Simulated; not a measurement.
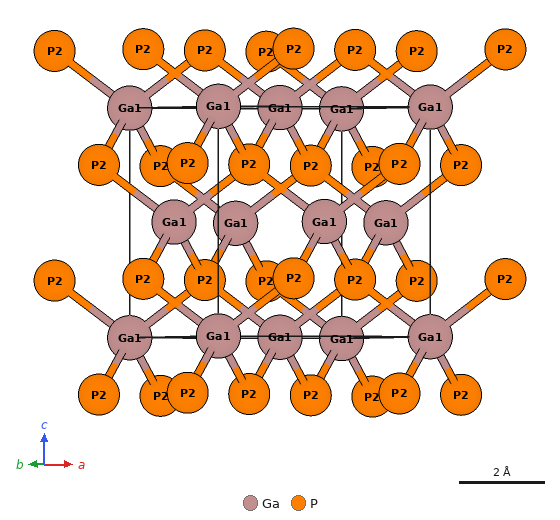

This is crystalline GaP (built on the zincblende type) at its r2SCAN-relaxed geometry. The picture is a ball-and-stick view of the conventional cell (4 times the calculation's cell), seen from a free direction. Lengths and directions refer to the drawn axes.

Level of theory: DFT, PBE, plane waves, PAW. Set-up: plane-wave cutoff 420 eV; k-point mesh 8 × 8 × 8; occupations fermi dirac; smearing width 0.02 eV; no spin polarisation.

The variant: The cell is strained by −3.0 % along a and none across it (volume −3.0 %). The atoms were relaxed with r2SCAN under that strain, and this is a single point on that geometry.

Predict the response.

Near-neighbour distances before and after: Ga–P 2.360 → 2.337 Å. The space group (tolerance 0.01 Å) goes from F-43m (No. 216) to I-4m2 (No. 119). It costs 17.4 meV per atom. Pressure: 2.5 GPa before, 5.3 GPa after. The principal stresses (compression positive) are 6.7 GPa along a and 4.6 GPa across it. All forces vanish by symmetry.

The changed structure in the same view:

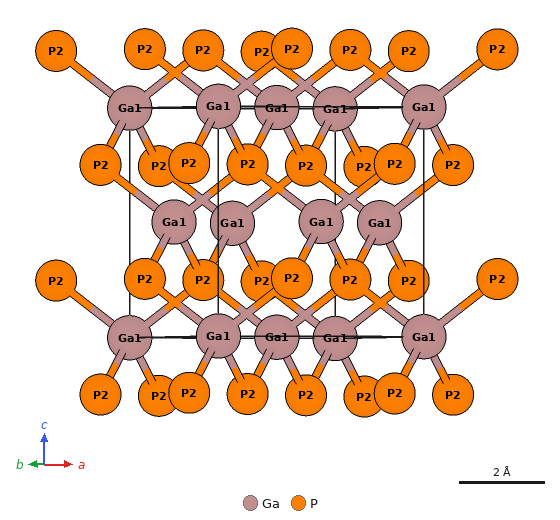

Run times: of two timed runs behind this (PBE single point; inputs of 2 atoms), the shorter took 1.1 s of wall time and the longer 1.4 s, on 4 threads of Intel Xeon at 2.7 GHz. The hosts were shared, so the times are rough. The program was a development build.
